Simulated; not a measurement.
The input:

```
crystal:
  lattice:
    - [3.48401978, 0.0, 0.0]
    - [-1.74200989, 3.0172496368, 0.0]
    - [0.0, 0.0, 4.1853204555]
  atoms:
    - { symbol: Mg, position: [0.3333333333, 0.6666666667, 0.25] }
    - { symbol: Mg, position: [0.6666666667, 0.3333333333, 0.75] }
    - { symbol: O, position: [0.6666666667, 0.3333333333, 0.25] }
    - { symbol: O, position: [0.3333333333, 0.6666666667, 0.75] }
kpoints:
  mp_grid: { grid: [12, 12, 6] }
  band_path:
    path:
      - [[0.0, 0.0, 0.0], [0.5, -3.984735474205e-18, 0.0], [0.3333333333333, 0.3333333333333, 0.0], [0.0, 0.0, 0.0], [0.0, 0.0, 0.5], [0.5, -3.984735474205e-18, 0.5], [0.3333333333333, 0.3333333333333, 0.5], [0.0, 0.0, 0.5]]
      - [[0.5, -3.984735474205e-18, 0.5], [0.5, -3.984735474205e-18, 0.0]]
      - [[0.3333333333333, 0.3333333333333, 0.5], [0.3333333333333, 0.3333333333333, 0.0]]
    npoints: 10
hamiltonian:
  xc: pbe
scf:
  occupations: { method: fermi_dirac, width: 0.02 }
  n_extra_bands: 5
output:
  forces: true
  stress: true
  eigenvalues: true
  write_density: true
  write_potential: true
  elf: true
  volumetric_format: npy
```

System: MgO, space group P6_3/mmc (No. 194), 4 atoms in the cell, relaxed with r2SCAN.

Method: PBE, built-in PAW set, no spin polarisation, no spin-orbit coupling, 12×12×6 k mesh, 420 eV cutoff, Fermi-Dirac smearing of 0.02 eV.

What does the calculation give for the electronic structure? The path is Γ–M–K–Γ–A–L–H–A|L–M|H–K.

The material is gapped. The gap along this path is 3.45 eV and direct: both edges lie at Γ. The top valence level at Γ is a single band, not degenerate (spin aside). The top valence band spans 1.3 eV and the lowest conduction band 4.7 eV. The direct gaps are 7.76 eV at A, 8.16 eV at L and 7.54 eV at M.

LDA, GGA and most meta-GGA functionals understate gaps. The cell is at 4 GPa in this functional. The usual form of MgO is rocksalt.

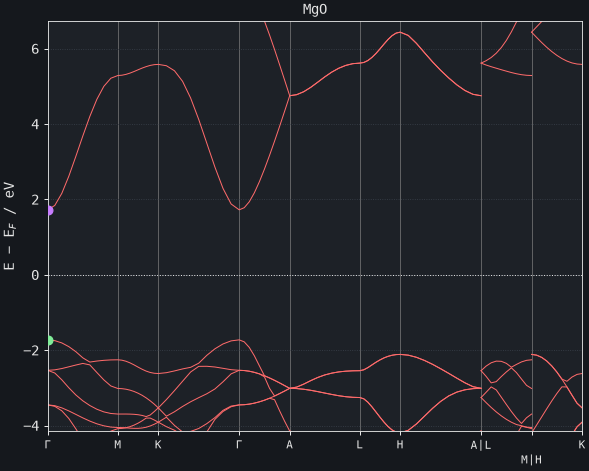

Band structure. Energies are counted from the Fermi level.

Run time: the PBE band structure behind this (4 atoms in its input) took 7.9 s of wall time on 2 threads (processor not recorded). Launch command: `dft run input.yaml --threads 2 --pin off --max-ram 2211MiB --backend cpu --events-out ev --progress --plain --runs-dir out`. The program was a development build.
